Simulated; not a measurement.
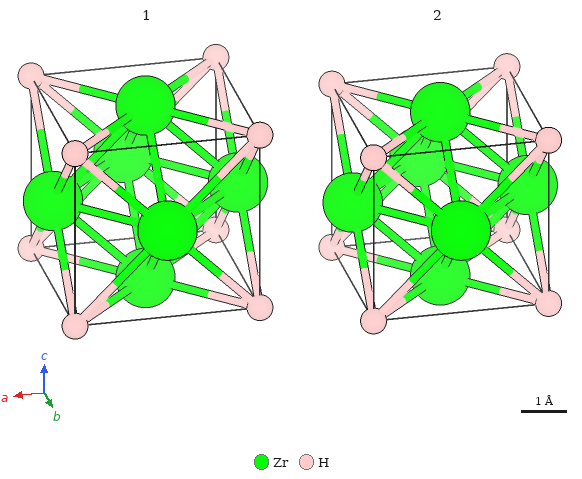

Two geometries of a crystal of Zr3H (a generated structure, set up in Pm-3m) (coarse preliminary run), drawn at one scale. One is the start of a relaxation, the other its converged end. A ball-and-stick model of the cell of the calculation, seen from a free direction.

These are results of an electronic-structure code, DFT PBE, scalar-relativistic, plane waves, PAW, not measurements. Set-up: plane-wave cutoff 420 eV; k-point mesh 4 × 4 × 4; occupations gaussian; smearing width 0.1 eV; no spin polarisation; cell and atoms relaxed; force threshold 0.04 eV/Å; at most 70 steps.

Q: Which of the two is the end point?

A: Structure 1 is the relaxed one. After 2 accepted moves (3 points after the start) the energy has fallen by 0.542 eV per cell of the calculation. All forces vanish by symmetry, so only the cell relaxes. The pressure goes from 16.19 to 0.32 GPa. At 1 point the geometry stayed and the basis and grid were re-selected for the new cell (energy shift of 4.6 meV per cell of the calculation at most each time). The atoms keep their places relative to the cell (all moves are under 0.005 Å). Cell: a = b = c 4.021 → 4.248 Å (+5.6 %). Volume +17.9 %. Among the contacts that change: H–Zr 2.843 → 3.004 Å, Zr–Zr 2.843 → 3.004 Å. The space group stays Pm-3m (No. 221). The run took 9.9 s on 1 thread of Intel(R) Xeon(R) Processor @ 2.50GHz (Skylake/Cascade Lake), on a shared host, peak memory 0.35 GiB.

Limits of the set-up: the k-point mesh may be coarse for a cell with partly filled bands.
